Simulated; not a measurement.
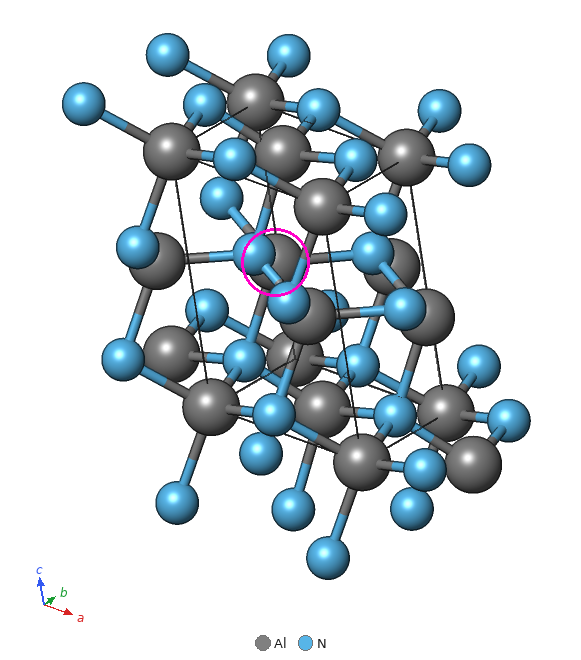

A ball-and-stick rendering, viewed slightly off an axis. The parallelepiped is the unit cell. Bonded neighbours in the next cells are drawn too.

Cell dimensions are a = 3.065 Å, b = 5.267 Å, c = 5.783 Å, α = 115.33°, β = 103.96°, γ = 91.67°.

Sticks join Al–N up to 2.26 Å (cut-off distances).

The composition is AlN.

**What lies around N?**

Each N has four Al in a distorted tetrahedral arrangement at about 1.8 to 2.0 Å.

**How far does the bonding extend?**

The bonds build a three-dimensional framework.

**Which symmetric structure lies closest to this one?**

It is a distorted form of a primitive hexagonal structure, space group P6_3mc (No. 186) within 0.45 Å: wurtzite.

The picture shows a known structure type with the cell strained and the atoms shaken on purpose; the geometry isn't optimised. A calculation with the program used it as input.

At this level of theory the cell isn't at rest (compressed, at 6 GPa and force components up to 2.0 eV/Å), so its distances can differ from those at equilibrium, the more so the softer the solid.

The run behind this (8 atoms in its input) took 3.1 min of wall time on one thread (processor not recorded). The program was a development build.
